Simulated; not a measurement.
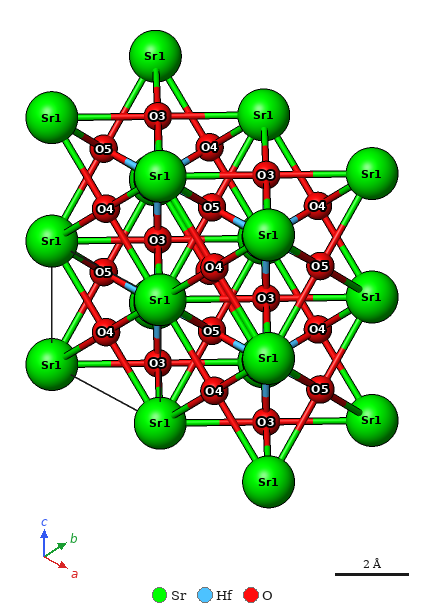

Reference structure: a crystal of SrHfO3 (built on the cubic perovskite type) at its r2SCAN-relaxed geometry. The picture is a ball-and-stick view of the cell of the calculation, repeated 2 × 1 × 2 with one cell outlined, seen from a free direction.

Computed with DFT, r2SCAN with spin-orbit coupling, plane waves, PAW. Settings: plane-wave cutoff 500 eV; k-point mesh 6 × 6 × 6; occupations fixed; spin-orbit.

The variant: The cell is strained by −2.0 % along c and none across it (volume −2.0 %). The atoms were relaxed with r2SCAN under that strain, and this is a single point on that geometry.

Question: What is the effect?

Answer: Some distances before and after: Hf–O 2.059 → 2.018 to 2.059 Å, O–Sr 2.912 → 2.883 to 2.912 Å. The space group (tolerance 0.01 Å) goes from Pm-3m (No. 221) to P4/mmm (No. 123). The energy rises by 6.5 meV per atom. The pressure goes from −0.2 to 3.6 GPa. The principal stresses (compression positive) are 8.0 GPa along c and 1.5 GPa across it. All forces vanish by symmetry.

Drawn alike, the variant:

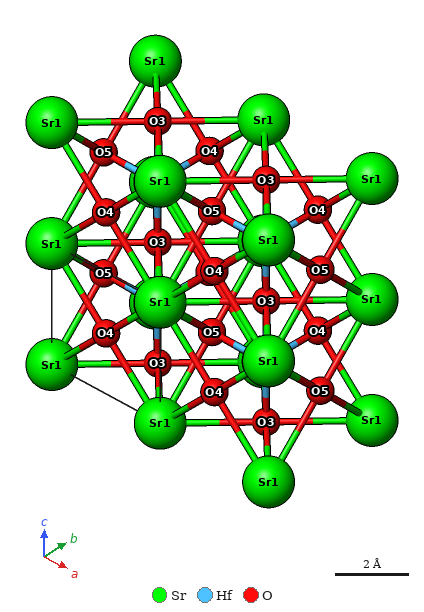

Time and hardware: of two timed runs behind this (inputs of 5 atoms), the shorter took 7.9 s of wall time and the longer 15 s, on one NVIDIA H100 GPU, with 2 threads of AMD EPYC 7R13 (Zen 3). The hosts were shared, and the program was a development build.
